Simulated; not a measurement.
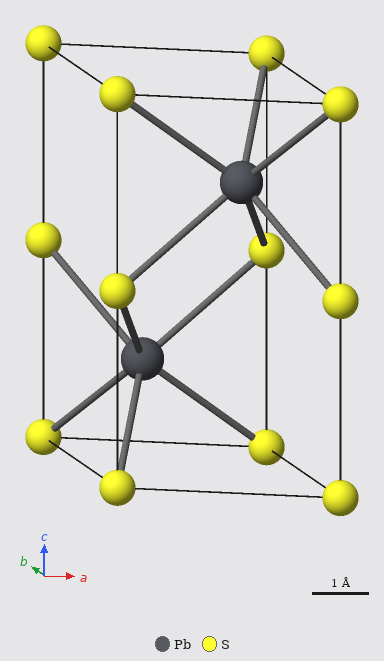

Lattice vibrations of a crystal of PbS (a generated structure), space group P6₃/mmc (No. 194), at the zone centre. Style: ball-and-stick. Shown: the cell of the calculation, slightly off an axis.

Level of theory: DFT PBE, scalar-relativistic, plane waves, PAW. Settings: plane-wave cutoff 420 eV; k-point mesh 12 × 12 × 6; occupations fixed; no spin polarisation.

Frequencies are those without the non-analytic (LO–TO) term.

Question: Give the spectrum at this point.

Answer: The calculation's cell holds 4 atoms, so there are 9 optical modes, in 6 levels. The optical modes span A₂u + E₂g + E₁u + B₁g + E₂u + B₂u. One level is unstable (imaginary frequency).

| level | symmetry | frequency (cm⁻¹) | activity |
| --- | --- | --- | --- |
| 1 | A₂u | 69i | infrared-active |
| 2 | E₂g | 53 | Raman-active |
| 3 | E₁u | 107 | infrared-active |
| 4 | B₁g | 107 | silent |
| 5 | E₂u | 127 | silent |
| 6 | B₂u | 240 | silent |

The modes drawn as arrows (one member of each degenerate set):

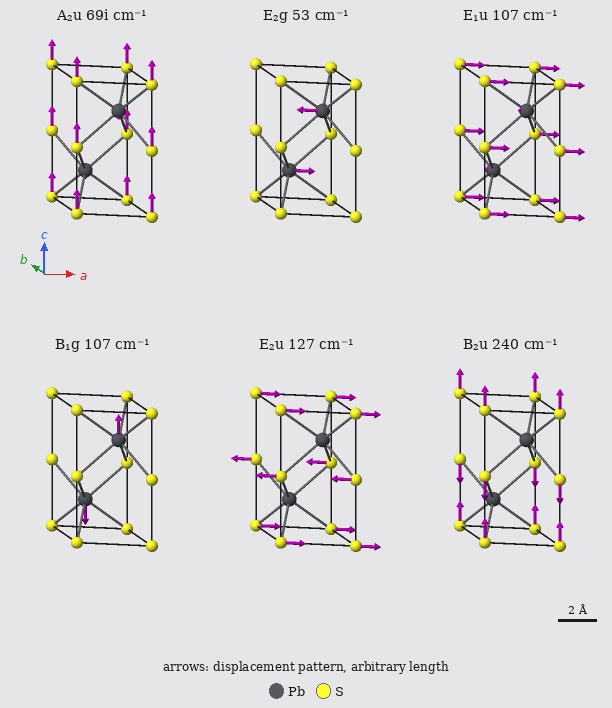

A run of the PBE phonon calculation behind this took 4.3 min on one thread of Intel Xeon 6975P-C (Granite Rapids), with a peak memory of 1.8 GiB. Command: `dft run input.yaml --threads 1 --pin off --max-ram 3072MiB --backend cpu --events-out ev --progress --plain --runs-dir out`. The host was shared, so the time is rough. The program was a development build.
